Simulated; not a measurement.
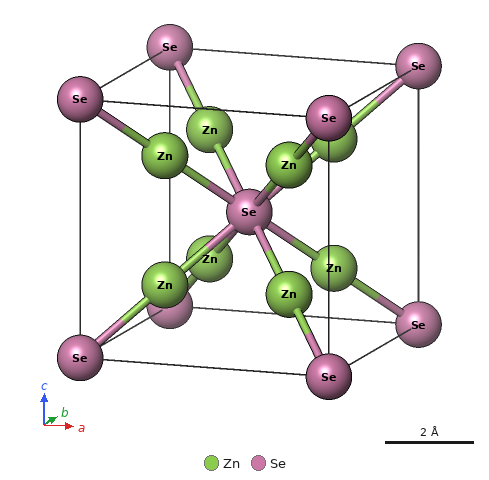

A ball-and-stick rendering, viewed slightly off an axis. Lines trace the edges of the conventional unit cell. Cell: a = 6.04 Å, b = 6.04 Å, c = 6.04 Å, α = 90.00°, β = 90.00°, γ = 90.00°.

The model was built from a structure type filled with these elements by a generator (whether the compound takes this form wasn't checked). Earlier steps of the study may have refined or changed the cell and positions. It was the input of a calculation with the program.

Give a description of the structure.

Answer. The solid is Zn4Se. Space group: Im-3m (No. 229). Lattice: body-centred cubic. The cell comprises 2 formula units: 8 Zn, 2 Se. The neighbours of Zn are two Se in a linear arrangement at about 2.6 Å. The neighbours of Se are eight Zn in a cubic arrangement at about 2.6 Å. The bonds build a three-dimensional framework.

Theory: DFT PBE, scalar-relativistic, plane waves, PAW. Numerical settings: wavefunction cutoff 420 eV, k-points about 0.15 Å⁻¹ apart, Gaussian smearing of 0.1 eV, no spin polarisation.

Does it come out as a metal, or with a gap?

Answer. No gap: in this calculation bands cross the Fermi level.

How charged are the atoms, by the Bader scheme?

Answer. Zn +0.17 e; Se -0.68 e.

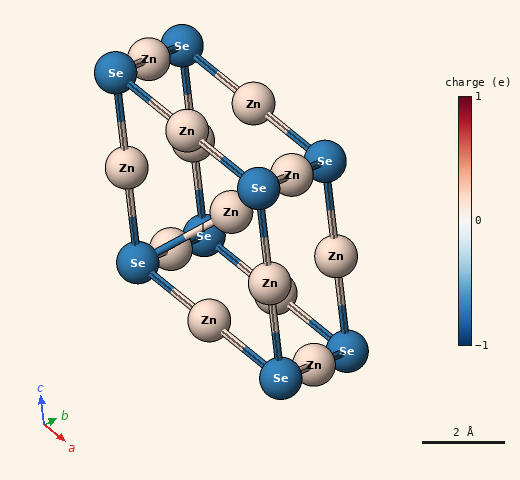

The atoms coloured by those charges. The run's cell of 5 atoms is drawn, so axes and origin can differ from the first picture.

Is this an equilibrium geometry for the method given?

Answer. Yes. All forces vanish to within 0.01 eV/Å. The pressure is 0.0 GPa, close to zero.

Timing: the PBE single point behind this (5 atoms in its input) took 67 s on one thread of Arm Neoverse V2, with a peak memory of 0.52 GiB. Launch command: `dft run input.yaml --threads 1 --pin off --max-ram 2560MiB --backend cpu --events-out ev --progress --plain --runs-dir out`. The host was shared, and the program was a development build.
